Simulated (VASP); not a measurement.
# MgO: band-structure calculation

MgO (P6₃mc, 4 atoms in the cell), computed with DFT, PBE, plane waves, PAW (VASP 6.6.1).

The structure was built on a prototype by a generator. The geometry comes from this level: r2SCAN (a point of a series of strains). It belongs to a series of runs on one base structure; here: uniaxial_z strain -3.0%.

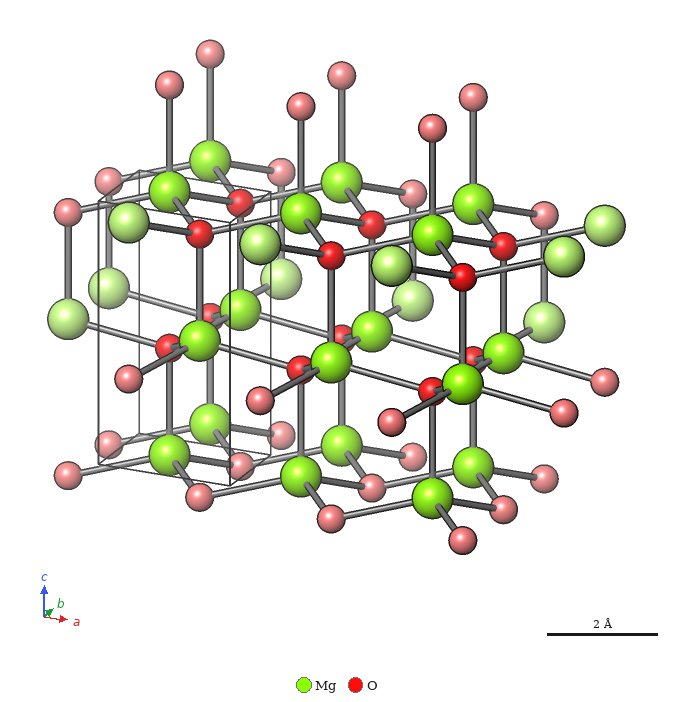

The input geometry (ball-and-stick view of the cell of the calculation, repeated 3 × 2 × 1, seen slightly off an axis; neighbours outside the cell are drawn fainter). An atom can appear more than once, as a periodic image. Near neighbours in the periodic cell (some may lie outside the picture): Mg has 4 O at 1.95 to 1.98 Å; O has 4 Mg at 1.95 to 1.98 Å.

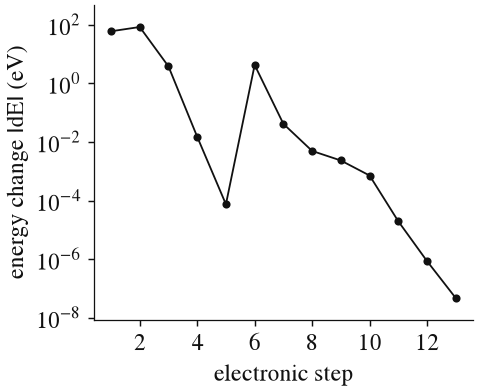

Convergence of the self-consistent field: energy change |dE| against the electronic step. It takes 13 electronic steps. The density is held fixed in the first few steps, and dE rises again when its update begins.

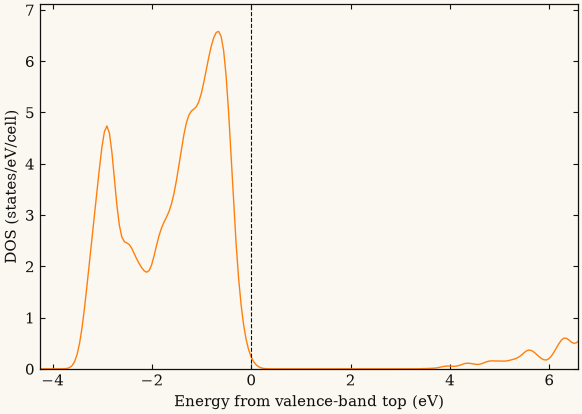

Density of states (the curve is built from the levels of the k mesh with Gaussians 0.3 eV wide, which also blur the band edges), with energies from the valence-band top. There is a gap of 3.58 eV on the k-point mesh. Small ripples come from the finite k-point mesh.

These pictures come from the run below.

**INCAR**
```
ENCUT = 520.000000
SIGMA = 0.020000
EDIFF = 1.00e-07
GGA = PE
PREC = Accurate
IBRION = -1
ISIF = 2
ISMEAR = -1
NBANDS = 16
NELM = 120
NSW = 0
LASPH = .TRUE.
LCHARG = .TRUE.
LELF = .TRUE.
LWAVE = .FALSE.
LREAL = .FALSE.
```

**KPOINTS**
```
KPOINTS created by Atomic Simulation Environment
0
Gamma
12 12 6
0 0 0
```

**KPOINTS_OPT**
```
special points
6
Reciprocal
0.0000000000 0.0000000000 0.0000000000 1
0.5000000000 0.0000000000 0.0000000000 1
0.3333333333 0.3333333333 0.0000000000 1
0.0000000000 0.0000000000 0.5000000000 1
0.5000000000 0.0000000000 0.5000000000 1
0.3333333333 0.3333333333 0.5000000000 1
```

**POSCAR**
```
Mg O
 1.0000000000000000
     3.2882172281021651   -0.0000000000288675    0.0000000000000000
    -1.6441086140260825    2.8476796527125590    0.0000000000000000
     0.0000000000000000    0.0000000000000000    4.8833352865000004
 Mg  O
   2   2
Cartesian
  0.0000000000166668  1.8984531017987503 -0.0739727679191212
  1.6441086140594161  0.9492265508849416  2.3676948753308795
  0.0000000000166668  1.8984531017987503  1.9052235003566216
  1.6441086140594161  0.9492265508849416  4.3468911436066229
```

Command:
```bash
mpirun -np 1 vasp_std
```

**OSZICAR**
```
N       E                     dE             d eps       ncg     rms          rms(c)
DAV:   1     0.599286712628E+02    0.59929E+02   -0.75410E+03  2432   0.885E+02
DAV:   2    -0.239446739483E+02   -0.83873E+02   -0.77343E+02  3368   0.196E+02
DAV:   3    -0.277437174160E+02   -0.37990E+01   -0.37905E+01  2736   0.433E+01
DAV:   4    -0.277587761690E+02   -0.15059E-01   -0.15059E-01  2880   0.319E+00
DAV:   5    -0.277588506376E+02   -0.74469E-04   -0.74468E-04  2792   0.214E-01    0.117E+01
DAV:   6    -0.235211424470E+02    0.42377E+01   -0.11927E+01  2440   0.261E+01    0.375E+00
DAV:   7    -0.234797407070E+02    0.41402E-01   -0.15483E-01  2440   0.315E+00    0.219E+00
DAV:   8    -0.234748163607E+02    0.49243E-02   -0.89647E-02  2568   0.329E+00    0.491E-01
DAV:   9    -0.234724931790E+02    0.23232E-02   -0.31160E-03  3032   0.513E-01    0.167E-01
DAV:  10    -0.234732066795E+02   -0.71350E-03   -0.14511E-03  2504   0.249E-01    0.311E-02
DAV:  11    -0.234732261426E+02   -0.19463E-04   -0.13749E-05  2888   0.281E-02    0.193E-02
DAV:  12    -0.234732269941E+02   -0.85158E-06   -0.77469E-06  2480   0.244E-02    0.347E-03
DAV:  13    -0.234732269475E+02    0.46643E-07   -0.67417E-07  2560   0.681E-03
   1 F= -.23473227E+02 E0= -.23473227E+02  d E =-.795001E-12
       N       E                     dE             ncg
DAV:   1     0.149935093887E+04   -0.25866E+04      192
DAV:   2     0.105609015961E+04   -0.44326E+03      264
DAV:   3     0.103673882598E+04   -0.19351E+02      208
DAV:   4     0.103664827365E+04   -0.90552E-01      232
DAV:   5     0.103664777674E+04   -0.49691E-03      200
DAV:   6     0.103664777301E+04   -0.37296E-05      240
DAV:   7     0.103664777298E+04   -0.32053E-07      168
```

**Parts of OUTCAR**
```
k-points           NKPTS =     76   k-points in BZ     NKDIM =     76   number of bands    NBANDS=     16

   NELECT =      16.0000    total number of electrons

   dimension x,y,z NGX =    24 NGY =   24 NGZ =   36
   dimension x,y,z NGXF=    48 NGYF=   48 NGZF=   72

  energy-cutoff  :      520.00
  volume of cell :       45.73
      direct lattice vectors                 reciprocal lattice vectors
     3.288217228 -0.000000000  0.000000000     0.304116161  0.175581547  0.000000000
    -1.644108614  2.847679653  0.000000000     0.000000000  0.351163095  0.000000000
     0.000000000  0.000000000  4.883335287     0.000000000  0.000000000  0.204778075

 k-points in reciprocal lattice and weights: KPOINTS created by Atomic Simulation Env
   0.00000000  0.00000000  0.00000000       0.001
   0.08333333 -0.00000000  0.00000000       0.007
   0.16666667 -0.00000000  0.00000000       0.007
   0.25000000 -0.00000000  0.00000000       0.007
   0.33333333 -0.00000000  0.00000000       0.007
   0.41666667 -0.00000000  0.00000000       0.007
   0.50000000 -0.00000000  0.00000000       0.003
   0.08333333  0.08333333  0.00000000       0.007
   0.16666667  0.08333333  0.00000000       0.014
   0.25000000  0.08333333  0.00000000       0.014
   0.33333333  0.08333333  0.00000000       0.014
   0.41666667  0.08333333  0.00000000       0.014
   0.16666667  0.16666667  0.00000000       0.007
   0.25000000  0.16666667  0.00000000       0.014
   0.33333333  0.16666667  0.00000000       0.014
   0.41666667  0.16666667  0.00000000       0.007
   0.25000000  0.25000000  0.00000000       0.007
   0.33333333  0.25000000  0.00000000       0.014
   0.33333333  0.33333333  0.00000000       0.002
   0.00000000  0.00000000  0.16666667       0.002
   0.08333333 -0.00000000  0.16666667       0.014
   0.16666667 -0.00000000  0.16666667       0.014
   0.25000000 -0.00000000  0.16666667       0.014
   0.33333333 -0.00000000  0.16666667       0.014
   0.41666667 -0.00000000  0.16666667       0.014
   0.50000000 -0.00000000  0.16666667       0.007
   0.08333333  0.08333333  0.16666667       0.014
   0.16666667  0.08333333  0.16666667       0.028
   0.25000000  0.08333333  0.16666667       0.028
   0.33333333  0.08333333  0.16666667       0.028
   0.41666667  0.08333333  0.16666667       0.028
   0.16666667  0.16666667  0.16666667       0.014
   0.25000000  0.16666667  0.16666667       0.028
   0.33333333  0.16666667  0.16666667       0.028
   0.41666667  0.16666667  0.16666667       0.014
   0.25000000  0.25000000  0.16666667       0.014
   0.33333333  0.25000000  0.16666667       0.028
   0.33333333  0.33333333  0.16666667       0.005
   0.00000000  0.00000000  0.33333333       0.002
   0.08333333 -0.00000000  0.33333333       0.014
   0.16666667 -0.00000000  0.33333333       0.014
   0.25000000 -0.00000000  0.33333333       0.014
   0.33333333 -0.00000000  0.33333333       0.014
   0.41666667 -0.00000000  0.33333333       0.014
   0.50000000 -0.00000000  0.33333333       0.007
   0.08333333  0.08333333  0.33333333       0.014
   0.16666667  0.08333333  0.33333333       0.028
   0.25000000  0.08333333  0.33333333       0.028
   0.33333333  0.08333333  0.33333333       0.028
   0.41666667  0.08333333  0.33333333       0.028
   0.16666667  0.16666667  0.33333333       0.014
   0.25000000  0.16666667  0.33333333       0.028
   0.33333333  0.16666667  0.33333333       0.028
   0.41666667  0.16666667  0.33333333       0.014
   0.25000000  0.25000000  0.33333333       0.014
   0.33333333  0.25000000  0.33333333       0.028
   0.33333333  0.33333333  0.33333333       0.005
   0.00000000  0.00000000  0.50000000       0.001
   0.08333333 -0.00000000  0.50000000       0.007
   0.16666667 -0.00000000  0.50000000       0.007
   0.25000000 -0.00000000  0.50000000       0.007
   0.33333333 -0.00000000  0.50000000       0.007
   0.41666667 -0.00000000  0.50000000       0.007
   0.50000000 -0.00000000  0.50000000       0.003
   0.08333333  0.08333333  0.50000000       0.007
   0.16666667  0.08333333  0.50000000       0.014
   0.25000000  0.08333333  0.50000000       0.014
   0.33333333  0.08333333  0.50000000       0.014
   0.41666667  0.08333333  0.50000000       0.014
   0.16666667  0.16666667  0.50000000       0.007
   0.25000000  0.16666667  0.50000000       0.014
   0.33333333  0.16666667  0.50000000       0.014
   0.41666667  0.16666667  0.50000000       0.007
   0.25000000  0.25000000  0.50000000       0.007
   0.33333333  0.25000000  0.50000000       0.014
   0.33333333  0.33333333  0.50000000       0.002

 E-fermi :   1.8389

 k-point     1 :       0.0000    0.0000    0.0000
  band No.  band energies     occupation
      1     -15.0402      2.00000
      2     -14.1484      2.00000
      3      -2.0216      2.00000
      4       0.4920      2.00000
      5       0.4920      2.00000
      6       0.8662      2.00000
      7       0.8662      2.00000
      8       1.3983      2.00000
      9       4.9799      0.00000
     10      10.1251      0.00000
     11      12.0394      0.00000
     12      15.5458      0.00000
     13      15.5458      0.00000
     14      17.5567      0.00000
     15      18.0317      0.00000
     16      18.0317      0.00000

 k-point     2 :       0.0833   -0.0000    0.0000
  band No.  band energies     occupation
      1     -15.0036      2.00000
      2     -14.1370      2.00000
      3      -1.9536      2.00000
      4       0.3270      2.00000
      5       0.4425      2.00000
      6       0.6382      2.00000
      7       0.8747      2.00000
      8       1.3710      2.00000
      9       5.3177      0.00000
     10      10.3237      0.00000
     11      11.9680      0.00000
     12      14.6471      0.00000
     13      15.6692      0.00000
     14      17.4718      0.00000
     15      18.0251      0.00000
     16      18.1421      0.00000

 k-point     3 :       0.1667   -0.0000    0.0000
  band No.  band energies     occupation
      1     -14.8996      2.00000
      2     -14.1084      2.00000
      3      -1.7560      2.00000
      4      -0.1736      2.00000
      5       0.2213      2.00000
      6       0.3249      2.00000
      7       0.8818      2.00000
      8       1.2840      2.00000
      9       6.1188      0.00000
     10      10.7733      0.00000
     11      11.7941      0.00000
     12      13.4061      0.00000
     13      15.9821      0.00000
     14      16.1845      0.00000
     15      17.1656      0.00000
     16      17.3337      0.00000

 k-point     4 :       0.2500   -0.0000    0.0000
  band No.  band energies     occupation
      1     -14.7468      2.00000
      2     -14.0762      2.00000
      3      -1.4516      2.00000
      4      -0.8057      2.00000
      5      -0.1870      2.00000
      6       0.1871      2.00000
      7       0.8718      2.00000
      8       1.1306      2.00000
      9       7.0825      0.00000
     10      10.8957      0.00000
     11      11.6010      0.00000
     12      12.7646      0.00000
     13      14.9097      0.00000
     14      16.1547      0.00000
     15      16.5094      0.00000
     16      16.8846      0.00000

 k-point     5 :       0.3333   -0.0000    0.0000
  band No.  band energies     occupation
      1     -14.5744      2.00000
      2     -14.0586      2.00000
      3      -1.3765      2.00000
      4      -1.0558      2.00000
      5      -0.5358      2.00000
      6       0.0645      2.00000
      7       0.8503      2.00000
      8       0.9096      2.00000
      9       8.0215      0.00000
     10      10.4521      0.00000
     11      11.1817      0.00000
     12      12.9429      0.00000
     13      14.1165      0.00000
     14      15.8020      0.00000
     15      16.0937      0.00000
     16      17.1476      0.00000

 [... the levels of 70 k-points are left out ...]

 k-point    76 :       0.3333    0.3333    0.5000
  band No.  band energies     occupation
      1     -14.1580      2.00000
      2     -14.1580      2.00000
      3      -1.3950      2.00000
      4      -1.3950      2.00000
      5      -0.8444      2.00000
      6      -0.8444      2.00000
      7       0.9809      2.00000
      8       0.9809      2.00000
      9       9.9275      0.00000
     10       9.9275      0.00000
     11      11.5065      0.00000
     12      11.5065      0.00000
     13      14.4709      0.00000
     14      14.4709      0.00000
     15      17.5837      0.00000
     16      17.5837      0.00000

  Total        2.0304875      2.0304875      1.9132923      0.0000000     -0.0000000      0.0000000
  in kB       71.1447275     71.1447275     67.0384122      0.0000000     -0.0000000      0.0000000
  external PRESSURE =      69.7759557 kB  Pullay stress =       0.0000000 kB

 POSITION                                       TOTAL-FORCE (eV/Angst)
 -----------------------------------------------------------------------------------
      0.00000      1.89845      4.80936         0.000000     -0.000000     -0.019434
      1.64411      0.94923      2.36769        -0.000000      0.000000     -0.019434
      0.00000      1.89845      1.90522        -0.000000     -0.000000      0.019434
      1.64411      0.94923      4.34689         0.000000     -0.000000      0.019434
 -----------------------------------------------------------------------------------
    total drift:                               -0.000000     -0.000000     -0.001409

  FREE ENERGIE OF THE ION-ELECTRON SYSTEM (eV)
  ---------------------------------------------------
  free  energy   TOTEN  =       -23.4732269475 eV

  energy  without entropy=      -23.4732269475  energy(sigma->0) =      -23.47322695
```

**Results in brief**

| quantity | value |
| --- | --- |
| outcome | converged |
| space group (tolerance 0.01 Å) | P6₃mc (186) |
| electrons treated | 16 |
| free energy | −23.4732 eV |
| Fermi energy | 1.839 eV |
| band gap | 3.58 eV |
| pressure | 6.98 GPa |
| largest force (length of the vector) | 0.019 eV/Å |
| hardware | 1 CPU thread, shared host |
| wall time | 24 s |
| peak memory | 0.21 GiB |

The cell is under a pressure of 7.0 GPa at this level, so it is not at its volume of zero pressure.

Hardware: one MPI rank of Intel Xeon Platinum 8488C. The machine was shared with other jobs.
